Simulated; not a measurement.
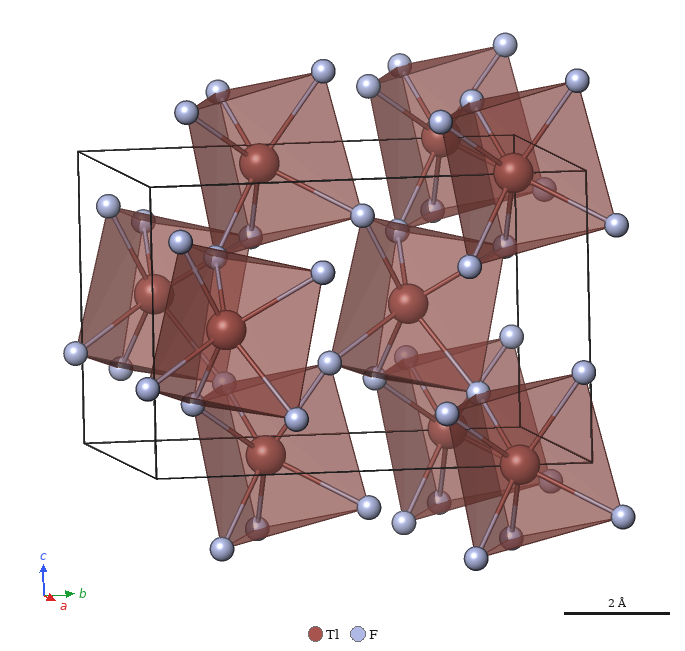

The figure gives a polyhedral picture of the atoms, viewed slightly off an axis. The conventional unit cell is drawn as a box. Some atoms of the next cells are drawn as well.

TlF₃, space group Cc (No. 9), a = 5.13 Å, b = 8.64 Å, c = 5.58 Å, α = 90.00°, β = 94.74°, γ = 90.00°.

Computational set-up: DFT PBE, scalar-relativistic, plane waves, PAW, wavefunction cutoff 420 eV, k-points about 0.24 Å⁻¹ apart, Gaussian smearing of 0.02 eV, no spin polarisation.

### Is it conducting or gapped at this level?

A semiconductor at this level, with a gap of 1.63 eV, direct.

The structure was taken from a structure type filled with these elements by a generator (whether the compound takes this form wasn't checked). Earlier steps of the study may have refined or changed the cell and positions. It went into a calculation with the program.

Run time: the run behind this (8 atoms in its input, 2 SCF iterations) took 15 s of wall time on 4 threads of Arm Neoverse V2, with a peak memory of 0.53 GiB. The host was shared, and the program was a development build.
